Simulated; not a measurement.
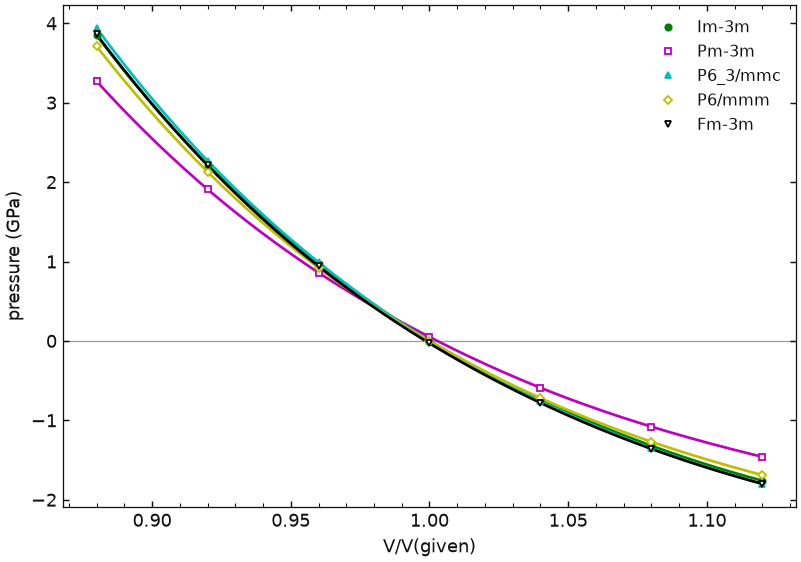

Figure. Pressure against V/V(given), with one curve for each structure, for Tl.

Settings that differ: Im-3m: k mesh 12×12×12; Pm-3m: k mesh 11×11×11; P6_3/mmc: k mesh 11×11×3; P6/mmm: k mesh 7×7×10; Fm-3m: k mesh 12×12×12; V(given) differs: Im-3m 33.07 Å³/atom, Pm-3m 36.27 Å³/atom, P6_3/mmc 32.84 Å³/atom, P6/mmm 33.38 Å³/atom, Fm-3m 32.88 Å³/atom.

The fitted equilibrium volumes, smallest first, are Fm-3m 32.72, P6_3/mmc 32.72, Im-3m 33.00, P6/mmm 33.23, Pm-3m 36.25 Å³/atom. The fitted bulk moduli, smallest first, are Pm-3m 18.0, P6/mmm 20.7, Im-3m 21.3, Fm-3m 22.0, P6_3/mmc 22.2 GPa. For Im-3m, the pressure falls from 3.85 GPa at V/V(given) 0.88 to −1.76 GPa at 1.12, and changes sign near 1.00. For Pm-3m, the pressure falls from 3.27 GPa at V/V(given) 0.88 to −1.46 GPa at 1.12, and changes sign near 1.00. For P6_3/mmc, the pressure falls from 3.94 GPa at V/V(given) 0.88 to −1.80 GPa at 1.12, and changes sign near 1.00.

Calculation: plane-wave DFT, scalar-relativistic PAW made under PBE with cores redone for the functional, no dispersion; the given relaxed cell is scaled uniformly, energy at zero smearing counts from the unscaled cell, pressure at the given Fermi-Dirac smearing is positive in compression. Level: revPBE, no spin polarisation.

| setting | value |
| --- | --- |
| wave cutoff | 420 eV |
| smearing width | 0.1 eV |

Run times: 35 timed runs behind this (revPBE equation of state) took 0.71 to 4.2 s of wall time each (median 1.2 s), on 2 threads of Arm Neoverse N1 or Arm Neoverse V1 (where recorded). Some hosts were shared, so the times are rough. The program was a development build.
